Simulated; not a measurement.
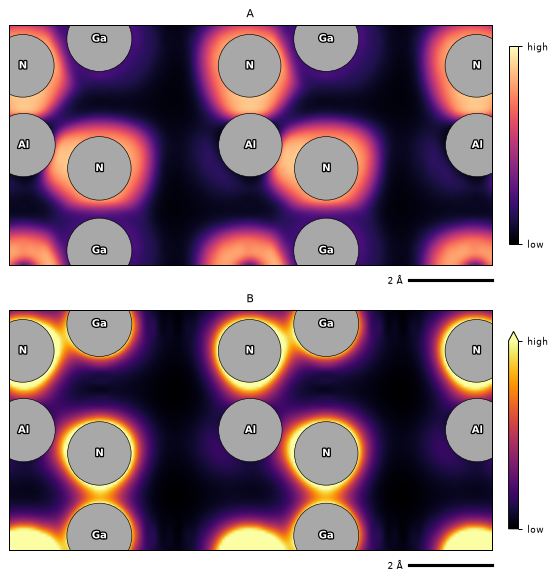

Al2GaN3: 2 fields on the (100) plane of the conventional cell, with unlabelled colour scales. Grey discs cover the atomic cores.

Space group P31m; a structure generated by program, which may or may not match a known phase.

Method: DFT PBE, scalar-relativistic, plane waves, PAW.

The panels show electron localisation function and valence pseudo-density in some order. Assign them.

Panel A: electron localisation function. Panel B: valence pseudo-density. From the grid: Al–N (1.91 Å): ρ is about 0.67 e/Å³ halfway; the ELF peaks at about 0.90 in the valence shell of N, 0.7 Å from its nucleus, and is about 0.90 at the midpoint. Ga–N (1.96 Å): ρ is about 0.73 e/Å³ halfway; the ELF peaks at about 0.85 in the valence shell of N, 0.7 Å from its nucleus, and is about 0.45 at the midpoint.

Timing: a run of the PBE cell relaxation behind this (12 atoms in its input) took 8.2 s of wall time on 4 threads of Intel Xeon 6975P-C (Granite Rapids), with a peak memory of 0.59 GiB. The host was shared with other jobs. The program was a development build.
